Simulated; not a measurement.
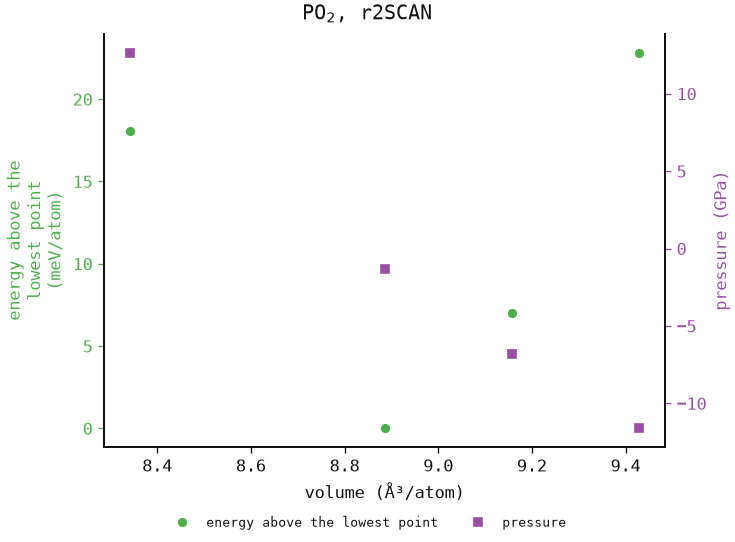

The plot gives the computed energy above the lowest point and pressure against volume for PO₂, space group Fm-3m (No. 225) (one of a set of cubic test structures, which need not be the stable phase).

Method: equation of state of a cubic crystal from periodic Kohn-Sham density functional theory without spin, third-order Birch-Murnaghan fit to the free energies; pressure corrected for the finite basis (development build). Level: r2SCAN.

- structure type: fluorite
- atoms in cell: 3
- space group number: 225
- lattice centring: face-centred primitive
- k mesh: 12×12×12
- occupation method: Fermi–Dirac
- occupation width: 0.1 eV
- wave cutoff: 1050 eV
- datasets: hand-made PAW
- density tolerance: 1e−09 eV
- bands: 13
- density cutoff ratio: 5
- search for lower states: default
- xc grid level: 2

The point at volume 8.6135 Å³/atom is left out of the plot. What does the calculation give there?

| volume (Å³/atom) | energy above the lowest point (meV/atom) | pressure (GPa) |
| --- | --- | --- |
| 8.6135 | 3.1 | 5.2 |

Caveats: cubic model structure, not the ambient form; modest k-mesh, values are not fully converged in k.
